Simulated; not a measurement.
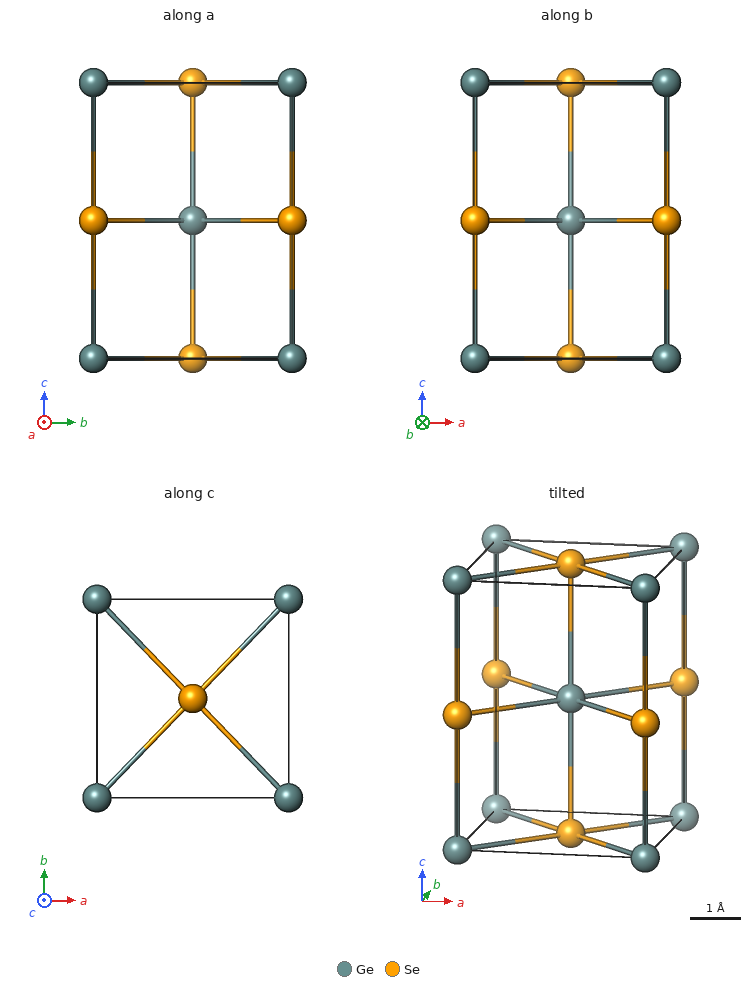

Shown here is a ball-and-stick view of the crystal, taken along the a axis, along the b axis, along the c axis and slightly off an axis. The wireframe shows the conventional unit cell.

Lattice parameters: a = 3.9034 Å, b = 4.0470 Å, c = 5.6218 Å, α = 90.000°, β = 90.000°, γ = 90.000°.

Express the structure as a CIF in P1 with every atom of the cell.

```cif
data_structure
_symmetry_space_group_name_H-M 'P 1'
_symmetry_Int_Tables_number 1
_cell_length_a 3.9034
_cell_length_b 4.0470
_cell_length_c 5.6218
_cell_angle_alpha 90.000
_cell_angle_beta 90.000
_cell_angle_gamma 90.000
_cell_volume 88.81
loop_
_atom_site_label
_atom_site_type_symbol
_atom_site_fract_x
_atom_site_fract_y
_atom_site_fract_z
_atom_site_occupancy
Ge1 Ge 0.0000 0.0000 0.0000 1
Se1 Se 0.0000 0.0000 0.5000 1
Ge2 Ge 0.5000 0.5000 0.5000 1
Se2 Se 0.5000 0.5000 0.0000 1
```

Its origin is a structure type filled with these elements by a generator (whether the compound takes this form wasn't checked). The cell was then strained or its atoms displaced on purpose. It went into a calculation with the program.

Run time: the r2SCAN single point behind this (2 atoms in its input) took 8.4 s (wall time) on 4 threads (processor not recorded). The command was `dft run input.yaml --threads 4 --pin off --max-ram 3686MiB --backend cpu --events-out ev --progress --plain --runs-dir out`. The program was a development build.
